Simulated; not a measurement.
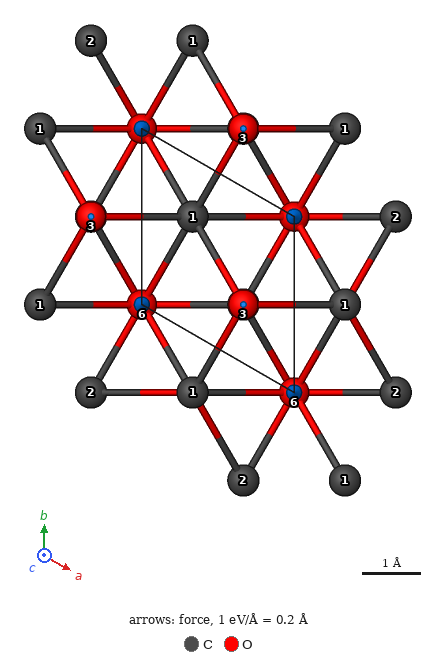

Starting geometry of crystalline CO2 (built on the SnS2-186 type type) with the computed forces as blue arrows. Style: ball-and-stick. Shown: the cell of the calculation, along the c axis.

Level of theory: DFT, PBEsol, plane waves, PAW.

The input:
```yaml
crystal:
  lattice:
    - [3.0570631, 0.0, 0.0]
    - [-1.52853155, 2.6474943, 0.0]
    - [0.0, 0.0, 10.26183781]
  atoms:
    - { symbol: C, position: [0.33333333, 0.66666667, 0.62501007] }
    - { symbol: C, position: [0.66666667, 0.33333333, 0.12501007] }
    - { symbol: O, position: [0.66666667, 0.33333333, 0.74340412] }
    - { symbol: O, position: [0.33333333, 0.66666667, 0.24340412] }
    - { symbol: O, position: [0.0, 0.0, 0.00658781] }
    - { symbol: O, position: [0.0, 0.0, 0.50658781] }
kpoints:
  mp_grid: { grid: [9, 9, 2] }
hamiltonian:
  xc: pbesol
scf:
  occupations: { method: fermi_dirac, width: 0.03 }
relax:
  f_tol: 0.01
  cell: {}
  max_steps: 120
output:
  write_density: true
  write_potential: true
  elf: true
  volumetric_format: npy
```

Command:
```bash
dft run input.yaml --threads 2 --pin off --max-ram 2211MiB --backend cpu --events-out ev --progress --plain --runs-dir out
```

Q: What follows when this structure is relaxed?

A: It isn't relaxed: the largest force vector, on O atoms, is 3.89 eV/Å. The atoms end up moving mostly along the starting forces (cosine between the two patterns 1.00). The largest moves relative to the cell, 0.41 Å, are those of O3, O4, O5 and O6. O5 goes along +c. C stays in place. The volume changes by −37.7 %, with a = b 3.057 → 2.345 Å (−23.3 %), c 10.262 → 10.871 Å (+5.9 %). Near-neighbour distances that change, for instance: C1–O3 2.143 → 1.612 Å. The space group stays P6_3mc (No. 186). The energy falls by 2213 meV per atom in 12 accepted moves (14 points after the start). Largest force component: 3.9 eV/Å at the start, 0.0019 eV/Å at the end. Pressure: −40.45 GPa at the start and −0.01 GPa at the end. The SCF was repeated twice at an unchanged geometry on a basis and grid sized afresh for the cell, which shifted the energy by 3.4 meV per atom at most. Cost: 19 s on 2 threads of Intel(R) Xeon(R) 6975P-C (Granite Rapids), on a shared host, peak memory 0.44 GiB.
